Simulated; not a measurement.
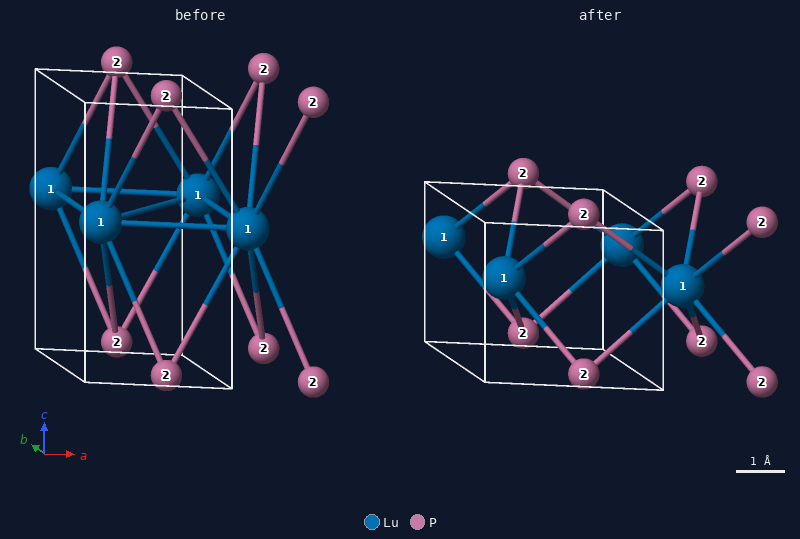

The structure of solid LuP (a generated structure, set up in P-6m2) (coarse preliminary run) before (left) and after (right) a relaxation, at one scale.

A ball-and-stick model of the cell of the calculation, repeated 2 × 2 × 1 with one cell outlined, seen slightly off an axis.

The calculation used an electronic-structure code, DFT PBE, scalar-relativistic, plane waves, PAW.

Input
```yaml
crystal:
  lattice:
    - [3.1504436, 0.0, 0.0]
    - [-1.5752218, 2.72836419, 0.0]
    - [0.0, 0.0, 6.0686741]
  atoms:
    - { symbol: Lu, position: [0.33333333, 0.66666667, 0.5] }
    - { symbol: P, position: [0.66666667, 0.33333333, 0.0] }
basis:
  ecutwfc: 420
kpoints:
  mp_grid: { grid: [6, 6, 4] }
hamiltonian:
  xc: pbe
scf:
  occupations: { method: gaussian, width: 0.1 }
  lower_state_search: "off"
output:
  forces: true
  stress: true
  eigenvalues: true
relax:
  adjacent_minimum: "off"
  f_tol: 0.04
  max_steps: 70
  cell: { stress_tol: 0.4 }
```

Launched with:
```bash
dft run input.yaml --threads 1 --pin off --max-ram 2560MiB --backend cpu --events-out ev --progress --plain --runs-dir out
```

**What changed between the two?**

Over 12 accepted moves (14 points after the start) the energy falls by 3.244 eV per cell of the calculation. All forces vanish by symmetry, so only the cell relaxes. The pressure goes from −8.10 to 0.14 GPa. At 2 points the geometry stayed and the basis and grid were re-selected for the new cell (energy shift of 26.9 meV per cell of the calculation at most each time). No atom moves by more than 0.005 Å relative to the cell. Cell: a = b 3.150 → 3.823 Å (+21.4 %), c 6.069 → 3.464 Å (−42.9 %). Volume −15.9 %. Some distances before and after: Lu1–Lu1 6.069 → 3.464 Å, Lu1–P2 3.538 → 2.806 Å, Lu1–Lu1 (another image) 3.150 → 3.823 Å. Among the angles between lasting bonds that change: P2–Lu1–P2 118.1° → 76.2°, Lu1–P2–Lu1 118.1° → 76.2°, P2–Lu1–P2 150.2° → 133.7°. The space group stays P-6m2 (No. 187).

The PBE cell relaxation behind this (2 atoms in its input) took 50 s (wall time) on one thread of Arm Neoverse V1, with a peak memory of 0.33 GiB. The host was shared, and the program was a development build.
